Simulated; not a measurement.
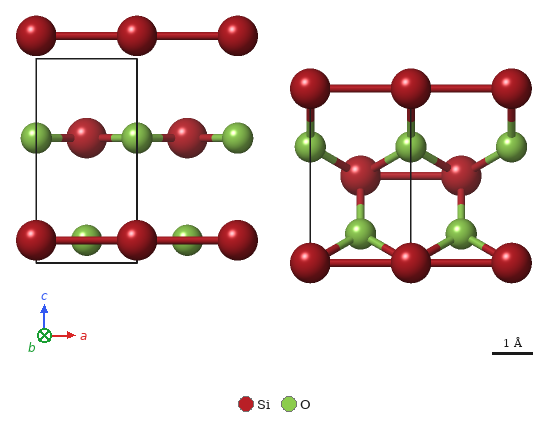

Two geometries of a crystal of SiO$_{2}$ (a generated structure, set up in Imm2) (coarse preliminary run), drawn at one scale. One is the start of a relaxation, the other its converged end. The picture is a ball-and-stick view of the conventional cell (2 times the calculation's cell), repeated 2 × 1 × 1 with one cell outlined, seen along the b axis. Lengths and directions refer to the drawn axes.

Theory: DFT PBE, scalar-relativistic, plane waves, PAW. Set-up: plane-wave cutoff 420 eV; k-point mesh 8 × 8 × 8; occupations gaussian; smearing width 0.1 eV; no spin polarisation; cell and atoms relaxed; force threshold 0.04 eV/Å; at most 70 steps.

> Which geometry has the lower energy?

The left one is the relaxed one. The Si atom moves most relative to the cell: 0.57 Å along +c. By element the largest moves are Si 0.57 Å, O 0.34 Å. The drawn cell changes as follows: a 2.524 → 2.525 Å (+0.1 %), b 4.947 → 5.282 Å (+6.8 %), c 4.372 → 5.126 Å (+17.3 %); the volume changes by +25.3 %. Some distances before and after: O–Si 1.911 → 2.969 Å, O–Si 1.911 → 1.703 Å. Bonds break: O–Si (1.91 → 2.97 Å). Bond angles that change, for instance: O–Si–O 135.2° → 180.0°, Si–O–Si 82.6° → 95.7°, O–Si–O 82.6° → 95.7°. The space group (tolerance 0.01 Å) goes from Imm2 (No. 44) to Immm (No. 71). The energy falls by 1.392 eV per cell of the calculation in 15 accepted moves (19 points after the start). Largest force component: 2.4 eV/Å at the start, 0.0051 eV/Å at the end. The pressure goes from −17.07 to 0.17 GPa. The line search rejected the trial step at point 10 of the run, counted from 0. At 3 points the geometry stayed and the basis and grid were re-selected for the new cell (energy shift of 57.0 meV per cell of the calculation at most each time). Cost: 66 s on 1 thread of Intel(R) Xeon(R) 6975P-C (Granite Rapids) (shared host), peak memory 0.41 GiB.
